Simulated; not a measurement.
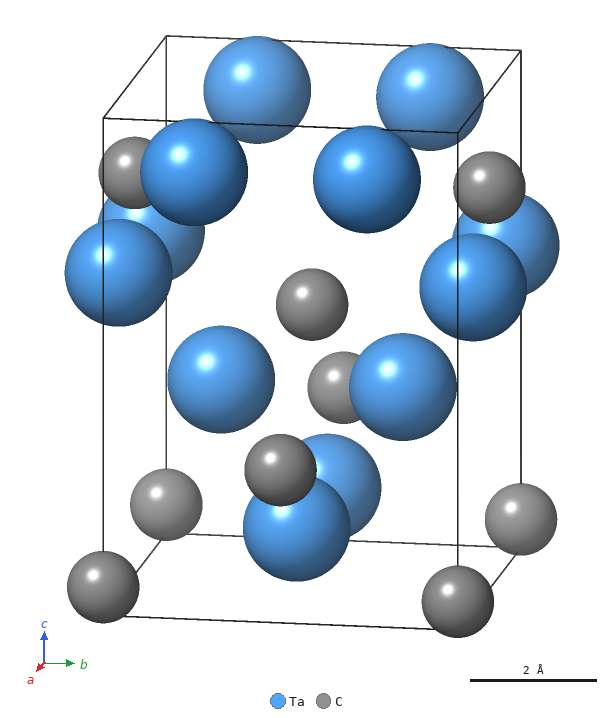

Structure drawing (spheres-only), viewed slightly off an axis. Lines trace the edges of the conventional unit cell. Cell: a = 5.74 Å, b = 5.74 Å, c = 8.15 Å, α = 90.00°, β = 90.00°, γ = 90.00°.

The structure was taken from a random cell made by a generator, so it need not be a real form of the compound. Earlier steps of the study may have refined or changed the cell and positions. It was the input of a calculation with the program.

What structure is drawn here?

Answer. Formula: Ta₂C. It takes space group I4_1md (No. 109) on a body-centred tetragonal lattice. One cell contains 8 Ta, 4 C, 12 atoms in all. Every Ta atom has six Ta and one C (about 2.8 to 2.9 Å to Ta, 2.0 Å to C) as neighbours. Each C atom is coordinated by two Ta in a bent arrangement at about 2.0 Å.

The numbers come from DFT PBE, scalar-relativistic, plane waves, PAW, using a 420 eV plane-wave basis, k-points about 0.15 Å⁻¹ apart, Gaussian smearing of 0.1 eV, no spin polarisation.

How large a gap does the method give, if there is one?

Answer. A metal: bands cross the Fermi level.

What are the atomic charges by Bader's partition?

Answer. Ta +0.55 e; C -1.11 e.

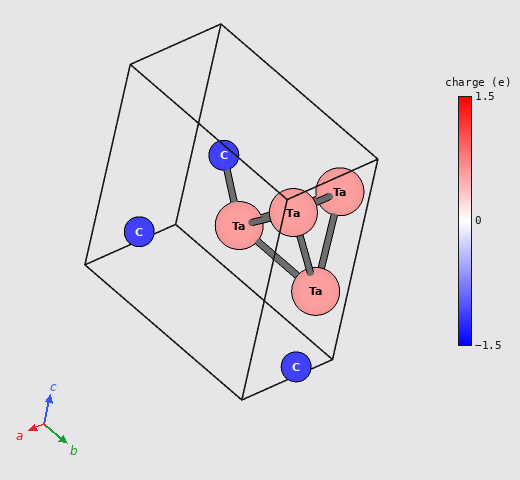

The atoms coloured by those charges. The run's cell of 6 atoms is drawn in a reduced setting, so axes and origin can differ from the first picture.

Do the forces and the stress vanish for this geometry?

Answer. Yes. All forces vanish to within 0.01 eV/Å. The pressure is 0.0 GPa, close to zero.

The PBE single point behind this (6 atoms in its input) needed 3.3 min of wall time on one thread of Intel Xeon Platinum 8488C (Sapphire Rapids), with a peak memory of 0.93 GiB. Command: `dft run input.yaml --threads 1 --pin off --max-ram 2560MiB --backend cpu --events-out ev --progress --plain --runs-dir out`. The host was shared, and the program was a development build.
